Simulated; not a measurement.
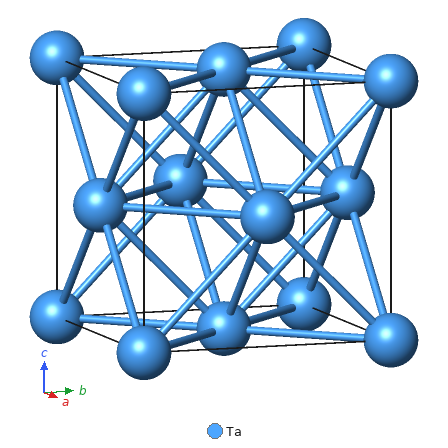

System: Ta, space group Fm-3m (No. 225). The picture shows the conventional cell.

Structure:
```yaml
crystal:
  lattice:
    - [0.00000, 2.07071, 2.07071]
    - [2.07071, 0.00000, 2.07071]
    - [2.07071, 2.07071, 0.00000]
  atoms:
    - { symbol: Ta, position: [0.00000, 0.00000, 0.00000] }
```

How it was computed, with an electronic-structure code: plane-wave DFT, scalar-relativistic PAW made under PBE with cores redone for the functional, no dispersion; the given relaxed cell is scaled uniformly, energy at zero smearing counts from the unscaled cell, pressure at the given Fermi-Dirac smearing is positive in compression. Level: LDA, no spin polarisation.

wave cutoff 420 eV; smearing width 0.1 eV; k mesh 15×15×15.

V(given) is 17.76 Å³/atom.

Describe the result: the energy change per atom against V/V(given). The V/V(given) takes the values 0.88, 0.92, 0.96, 1.00, 1.04, 1.08, 1.12.

A third-order Birch–Murnaghan fit gives V0 = 17.75 Å³/atom, B0 = 210 GPa and B′ = 3.7. The energy change per atom is 204 meV at V/V(given) 0.88 and 141 meV at 1.12; the lowest computed point is at V/V(given) 1.00 (0 meV), in a single well.

| V/V(given) | energy change per atom (meV) |
| --- | --- |
| 0.88 | 204 |
| 0.92 | 84 |
| 0.96 | 20 |
| 1.00 | 0 |
| 1.04 | 18 |
| 1.08 | 67 |
| 1.12 | 141 |

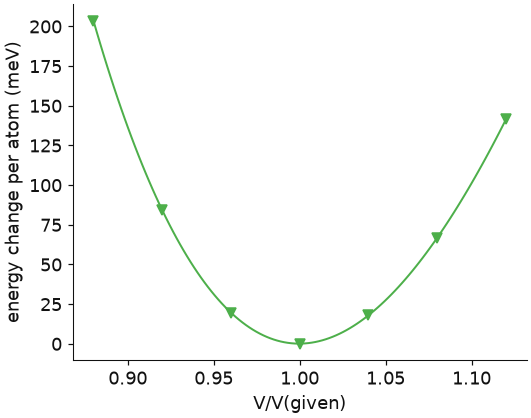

Timing: 7 timed runs behind this took 0.6 to 0.98 s of wall time each (median 0.71 s), on 2 threads of Arm Neoverse V2. Launch command: `dft run input.yaml --threads 2 --pin off --max-ram 5120MiB --backend cpu --events-out ev --progress --plain --runs-dir out`. The hosts were shared, and the program was a development build.
